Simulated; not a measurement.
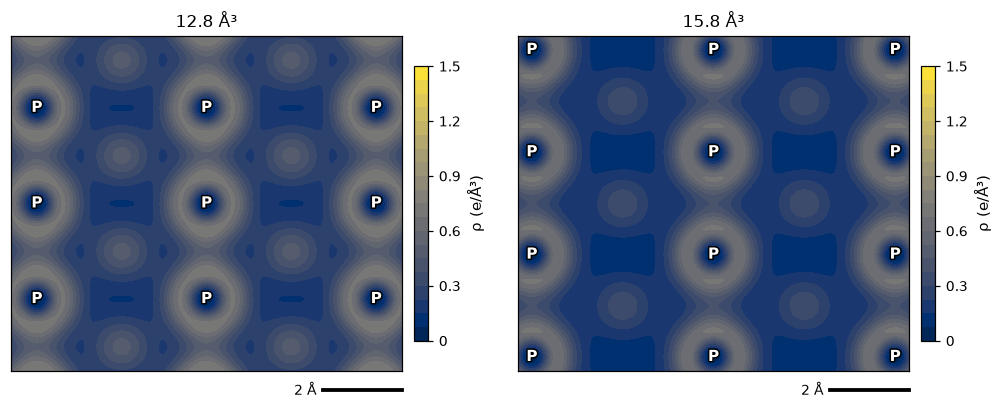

P. The valence electron density of cells scaled evenly to different volumes (given per atom above each panel), on the (100) plane of each (indices in the axes of the cell below), at one length scale and on one colour scale.

A generated structure, not necessarily the stable one; computed without spin polarisation.

Level of theory: DFT, RPBE, plane waves (420 eV) with PAW, scalar-relativistic.

In a PAW calculation such maps are meaningful between the atoms, not at the nuclei.

The largest cell:

```cif
data_structure
_symmetry_space_group_name_H-M 'P 1'
_symmetry_Int_Tables_number 1
_cell_length_a 4.5946
_cell_length_b 4.5946
_cell_length_c 2.5885
_cell_angle_alpha 90.000
_cell_angle_beta 90.000
_cell_angle_gamma 120.000
_cell_volume 47.32
loop_
_atom_site_label
_atom_site_type_symbol
_atom_site_fract_x
_atom_site_fract_y
_atom_site_fract_z
_atom_site_occupancy
P1 P 0.00000 0.00000 0.00000 1
P2 P 0.33333 0.66667 0.50000 1
P3 P 0.66667 0.33333 0.50000 1
```

| volume (Å³/atom) | P–P contact in the plane (Å) | ρ at its midpoint (e/Å³) | pressure (GPa) | 
| --- | --- | --- | --- |
| 12.85 | 2.418 | 0.511 | 14.9 | 
| 15.19 | 2.556 | ? | ? | 
| 15.77 | 2.589 | 0.379 | −6.1 | 

Estimate the missing row, and compare with the calculation.

Over the known rows ln ρ falls by 1.75 per Å of P–P distance (the line through the two), which gives 0.401 e/Å³ at 2.556 Å; the calculation gives 0.401 e/Å³. For the pressure, a straight line in volume between the neighbouring rows gives −1.9 GPa; the calculation gives −3.4, lower because pressure rises ever faster on compression.

Run times: 3 timed runs behind this (RPBE equation of state; inputs of 3 atoms) needed 1.4 to 1.8 s of wall time each, on 2 threads (processor not recorded). The program was a development build.
